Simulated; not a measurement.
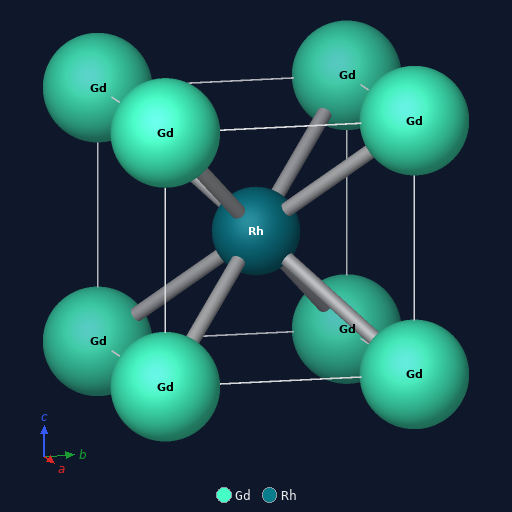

System: GdRh, space group Pm-3m (No. 221) (cell built by us, not taken from a database). The picture shows the cell.

Starting cell:
```
CELL_PARAMETERS angstrom
3.43500 0.00000 0.00000
0.00000 3.43500 0.00000
0.00000 0.00000 3.43500
ATOMIC_POSITIONS crystal
Gd 0.00000 0.00000 0.00000
Rh 0.50000 0.50000 0.50000
```

Calculation: plane-wave density functional theory, PAW datasets, Gaussian smearing 0.05 eV: exchange couplings of a collinear magnet by the force theorem, energy is minus the sum of J e_i.e_j over ordered pairs of unit vectors (each pair twice, positive J parallel). Level: LDA+U, collinear spin. Hubbard U_eff: Gd 4 eV. The state reached is ferromagnetic.

- PAW set: soft_2
- wave cutoff: 420 eV
- k mesh: 8×8×8

What does the calculation give for the exchange couplings J of atom 1 (Gd) to its nearest 10 shells of magnetic neighbours? The cases: 3.44 Å; 4.86 Å; 5.95 Å; 6.87 Å; 7.68 Å; 8.41 Å; 9.72 Å; 10.30 Å 1; 10.30 Å 2; 10.86 Å.

The nearest shell has J = 0.442 meV, which favours parallel moments. The least value, −0.012 meV, is that of 4.86 Å, and the largest, 0.442 meV, that of 3.44 Å. In rising order: 4.86 Å (−0.012), 10.30 Å 2 (0.001), 10.86 Å (0.015), 6.87 Å (0.020), 7.68 Å (0.028), 8.41 Å (0.042), 9.72 Å (0.046), 5.95 Å (0.050), 10.30 Å 1 (0.079), 3.44 Å (0.442), in meV. The number of such neighbours is 6 for 3.44 Å, 12 for 4.86 Å, 8 for 5.95 Å, 6 for 6.87 Å, 24 for 7.68 Å, 24 for 8.41 Å, 12 for 9.72 Å, 6 for 10.30 Å 1, 24 for 10.30 Å 2 and 24 for 10.86 Å. The partner atom is 1 in every case.

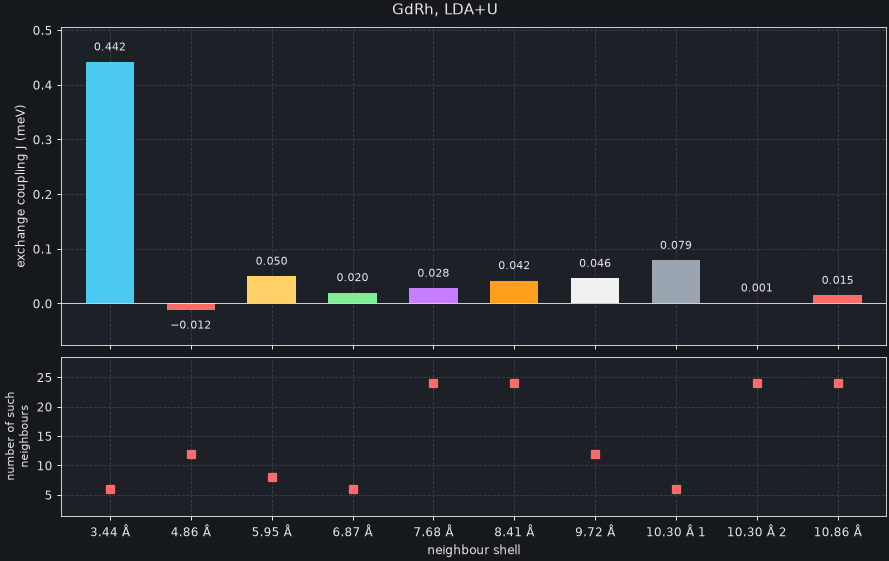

Keep in mind: a known weakness of the program can leave such a cell on a higher state; couplings not converged in the mesh; filled bands differ between k-points; no spin-orbit coupling, which matters for these elements; not tested for a lower state; state of the open shells carried from another run; the upper empty bands still move some couplings by over a tenth of the largest.

Cost: the run behind this (2 atoms in its input, 2 SCF iterations) took 13 s (wall time) on 4 threads of Intel Xeon 6975P-C (Granite Rapids), with a peak memory of 1.3 GiB. Command: `dft run input.yaml --threads 4 --pin off --max-ram 9216MiB --backend cpu --events-out ev --progress --plain --runs-dir out`. The host was shared, so the time is rough. The program was a development build.
